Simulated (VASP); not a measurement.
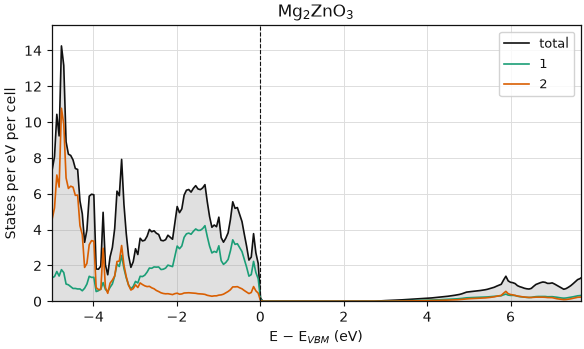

Density of states. Energies are counted from the top of the valence band. The partial curves are projected inside the PAW spheres; the rest of the total lies in parts that aren't drawn and between the spheres.

System: Mg$_{2}$ZnO$_{3}$, space group Immm (No. 71), 6 atoms in the primitive cell; a = 5.24 Å, b = 5.24 Å, c = 5.24 Å, α = 146.39°, β = 131.83°, γ = 60.02°.

Method: PBE, VASP PAW PBE potentials, release 64 (Mg, Zn, O), no spin polarisation, no spin-orbit coupling, 10×10×10 k mesh in the self-consistent step, 520 eV cutoff, Gaussian smearing of 0.03 eV (VASP).

The numbered curves are projections. Which is which? The candidates: O, Zn.

1 is O; 2 is Zn.

Is there a gap at the Fermi level, and how wide?

There is a gap; over the k points computed it is 2.68 eV.

The density of states was taken on a 15×15×15 mesh with the tetrahedron method. LDA, GGA and most meta-GGA functionals understate gaps. The cell was built by a generator and needn't be a form met in nature.

The VASP run behind this (6 atoms in its input) needed 8.1 min of wall time on 4 MPI ranks of Intel Xeon Platinum 8375C (Ice Lake). Launch command: `mpirun -np 4 vasp_std > vasp.out`. The host was shared with other jobs, which can slow a run.
